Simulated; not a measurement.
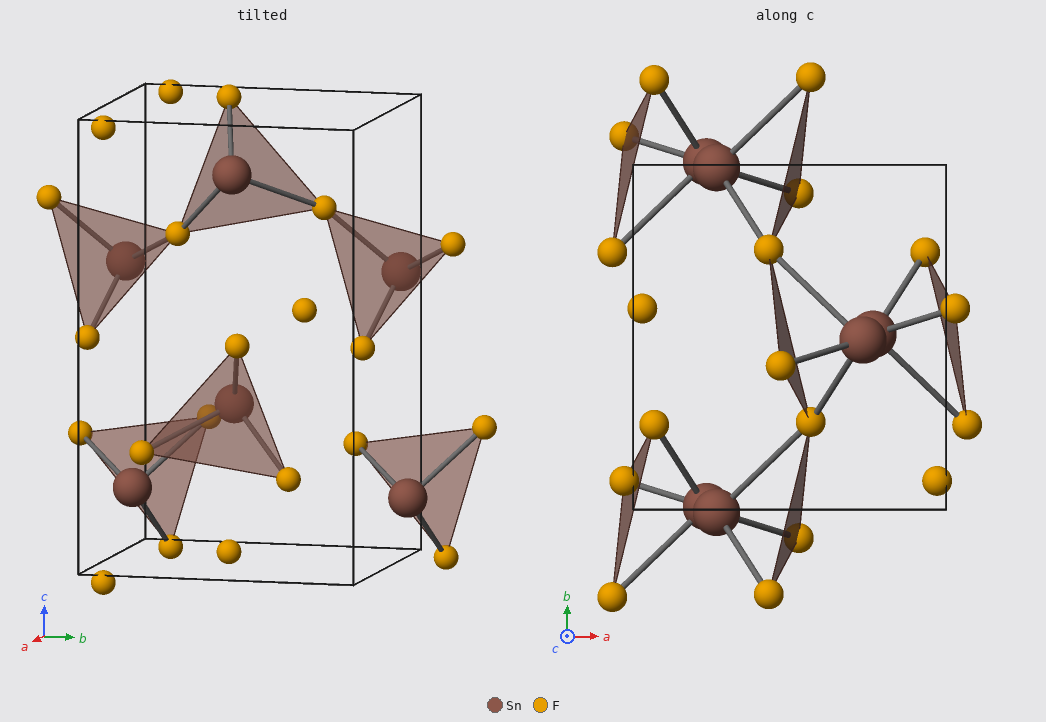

Polyhedral drawing of the structure, looking slightly off an axis and along the c axis. The frame is the conventional unit cell; atoms at its boundary are shown with their periodic copies. A few atoms beyond the faces are included. Cell: a = 4.97 Å, b = 5.47 Å, c = 8.82 Å, α = 90.00°, β = 90.00°, γ = 90.00°.

Shown is a generated cell, made by putting these elements into a known structure type (the compound may or may not exist in this form), as it stood before any relaxation. It was run through an electronic-structure code as a DFT input.

Describe the crystal.

Answer. The formula is SnF$_{2}$. The structure has P2_12_12_1 (No. 19) symmetry and a primitive orthorhombic lattice. Cell content: 4 Sn, 8 F, that is 4 formula units. Sn bonds to three F in a trigonal pyramidal arrangement at about 1.9 to 2.2 Å. F takes two kinds of site: 4a with one Sn at about 1.9 Å; 4a with two Sn in a bent arrangement at about 2.0 to 2.2 Å. The bonds build SnF2 chains along [010].

The numbers come from DFT, PAW plane waves, r2SCAN, using a kinetic-energy cutoff of 500 eV, a 5×5×3 sampling of the Brillouin zone, Fermi-Dirac smearing of 0.1 eV, no spin polarisation.

What is the electronic character?

Answer. An insulator at this level, with a gap of 3.77 eV on the k-mesh.

Predict the Bader charges.

Answer. Sn +1.59 e; F -0.80 e.

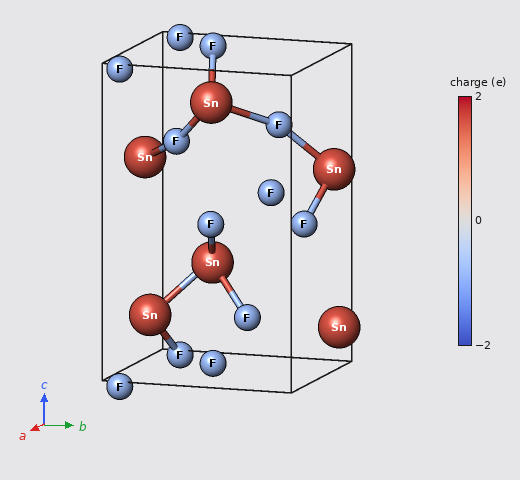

The atoms coloured by those charges. The run's cell of 12 atoms is drawn.

Is this the optimised geometry for these settings?

Answer. No. The largest force is 2.51 eV/Å, on Sn. The pressure is 4.7 GPa, so the cell would expand. The stress isn't hydrostatic: its largest component is 6.4 GPa in size.

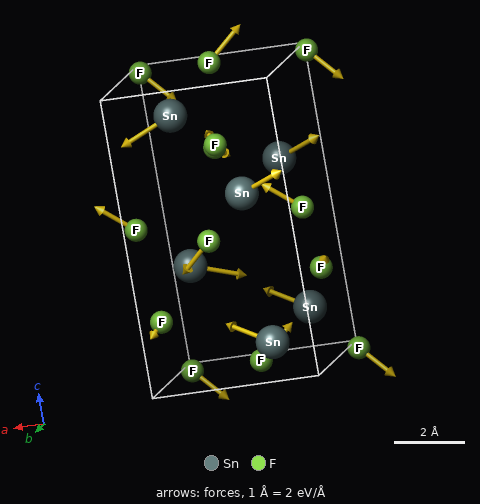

The forces as arrows. The run's cell of 12 atoms is drawn.

Time and hardware: the run behind this (12 atoms in its input) took 4 min of wall time on one thread (processor not recorded). The program was a development build.
